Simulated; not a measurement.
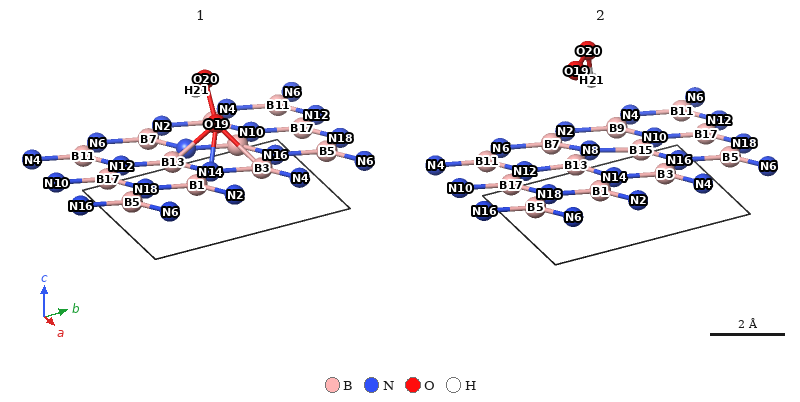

Two geometries of a slab of composition B₉HN₉O₂, drawn at one scale. One is the start of a relaxation, the other its converged end. A ball-and-stick model of the cell of the calculation, outlined in the plane, without the vacuum (origin shifted), seen slightly off an axis.

These are results of DFT PBEsol, scalar-relativistic, plane waves, PAW, not measurements. Settings: plane-wave cutoff 420 eV; k-point mesh 2 × 2 × 1; occupations gaussian; smearing width 0.05 eV; collinear spin; atoms relaxed in a fixed cell; force threshold 0.03 eV/Å; at most 60 steps.

Q: Which one is relaxed?

A: Structure 2 is the relaxed one. It is OOH on hBN monolayer, set down by a guess. The run prepares an end point of a later path (molecule hop) calculation, from a guessed geometry. The atom that moves furthest relative to the layer's centre is O19 (1.84 Å at 37° to the normal (+c side)). By element the largest moves are O 1.84 Å, H 0.29 Å, N 0.18 Å, B 0.18 Å. The lattice vectors keep their values. Near-neighbour distances that change, for instance: B3–O19 1.730 → 3.715 Å, N14–O19 1.400 → 3.093 Å, B13–O19 1.654 → 2.663 Å, O19–O20 1.414 → 1.319 Å. Bonds break: B13–O19 (1.65 → 2.66 Å), B3–O19 (1.73 → 3.71 Å), N14–O19 (1.40 → 3.09 Å). After 17 geometry steps the energy has fallen by 7.094 eV per cell of the calculation. Largest force component: 9.8 eV/Å at the start, 0.016 eV/Å at the end. Cost: 4.2 min on 2 threads of Arm Neoverse V1, on a shared host, peak memory 1 GiB.

Limits of the set-up: the periodic images lie only 7.5 Å apart, so the values are limited by the cell's size.
